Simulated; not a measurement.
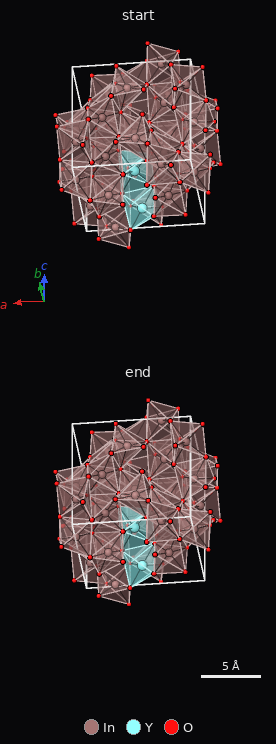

The structure of a defect cell of composition In₃₀Y₂O₄₈ before (top) and after (bottom) a relaxation, at one scale.

The picture is a polyhedral view of the cell of the calculation, seen from a free direction.

Level of theory: DFT, PBEsol, PAW, plane waves. Set-up: plane-wave cutoff 420 eV; k-point mesh 1 × 1 × 1; mesh shifted by (0.25, 0.25, 0.25); no spin polarisation; atoms relaxed in a fixed cell; force threshold 0.03 eV/Å; at most 80 steps.

What changed between the two?

Over 3 geometry steps the energy falls by 0.888 eV per cell of the calculation. The largest force component goes from 1.1 to 0.012 eV/Å. An O atom moves most: 0.11 Å roughly along [−1 2 2]. Largest moves by element: O 0.11 Å, In 0.07 Å, Y 0.04 Å. The cell doesn't change. Among the contacts that change: O–Y 2.096 → 2.194 Å, In–O 2.054 → 2.136 Å, In–O 2.215 → 2.136 Å, In–O 2.128 → 2.204 Å. Among the angles between lasting bonds that change: In–O–Y 122.0° → 126.1°, In–O–Y 128.8° → 124.8°, O–In–O 84.2° → 80.7°. The run took 4.8 s on 1 × NVIDIA GB200 with 8 threads of Arm Neoverse-V2, peak memory 2 GiB.
